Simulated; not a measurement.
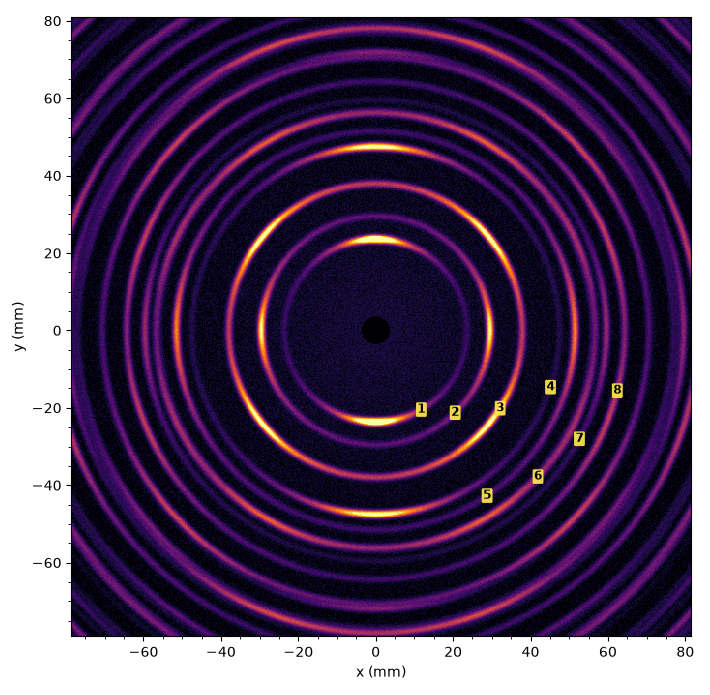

Simulated X-ray powder rings on a flat area detector normal to the beam: λ = 0.3100 Å, sample-to-detector distance 340 mm, axes in mm from the beam centre, for a sample with fibre texture (March–Dollase model, fibre axis vertical in the picture). Kinematic intensities with B = 1.0 Å² for all atoms, without absorption; brightness goes as intensity to the power 0.5, clipped at the top, with counting noise. Reflections closer than the ring width show as one ring.

The sample is ThSi2, space group P6/mmm, a = 4.129 Å, b = 4.129 Å, c = 4.471 Å, α = 90.00°, β = 90.00°, γ = 120.00°. Basis of the simulation: the input geometry of an electronic-structure calculation (not necessarily at equilibrium).

> Measure the numbered rings and index them.

| ring | radius | 2θ (°) | d (Å) | hkl |
| --- | --- | --- | --- | --- |
| 1 | 23.6 mm | 3.97 | 4.47 | 001 |
| 2 | 29.6 mm | 4.97 | 3.58 | 100 |
| 3 | 37.9 mm | 6.36 | 2.79 | 101 |
| 4 | 47.5 mm | 7.95 | 2.24 | 002 |
| 5 | 51.5 mm | 8.61 | 2.06 | 110 |
| 6 | 56.4 mm | 9.42 | 1.896 + 1.874 | 102 + 111 |
| 7 | 59.6 mm | 9.95 | 1.788 | 200 |
| 8 | 64.3 mm | 10.71 | 1.660 | 201 |

> Which lattice planes lie preferentially normal to the fibre axis?

The (0 0 1) planes: ring 1 is concentrated at the top and bottom of the pattern (March parameter 0.35).

Run time: a run of the PBE single point behind this (3 atoms in its input) took 0.85 s (wall time) on 2 threads (processor not recorded). Launch command: `dft run input.yaml --threads 2 --pin off --max-ram 2662MiB --backend cpu --events-out ev --progress --plain --runs-dir out`. The program was a development build.
